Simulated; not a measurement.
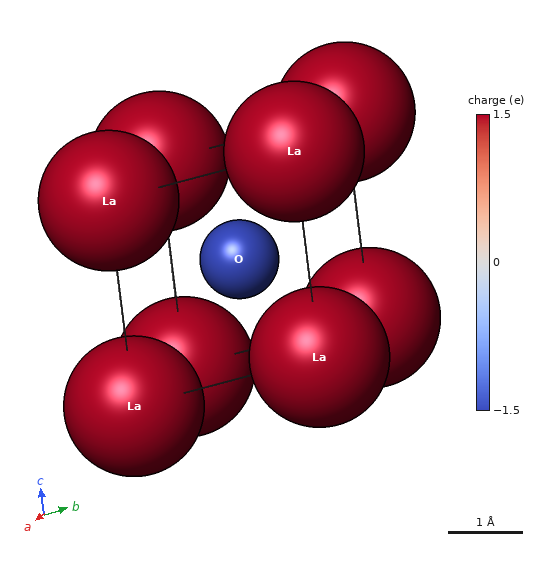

Spheres-only representation of a periodic structure, projected slightly off an axis. One simulation cell is framed, with atoms on its boundary repeated. The atoms of this LaO cell are coloured by their Bader charge.

Run with an electronic-structure code, DFT, PAW plane waves, r2SCAN and these settings: wavefunction cutoff 500 eV, an 11×11×11 sampling of the Brillouin zone, Fermi-Dirac smearing of 0.1 eV, no spin polarisation.

**Summarise the charge transfer.**

Most positive: La; most negative: O. Charges: about La +1.5 e; O -1.5 e.

Note that this is a generated cell, made by putting these elements into a known structure type (the compound may or may not exist in this form), and that it hasn't been relaxed. It went into a calculation with the program.

At this level of theory the cell isn't at rest (compressed, at 5 GPa), so its distances can differ from those at equilibrium, the more so the softer the solid.

Run time: the run behind this (2 atoms in its input) took 8.1 s of wall time on one thread (processor not recorded). The program was a development build.
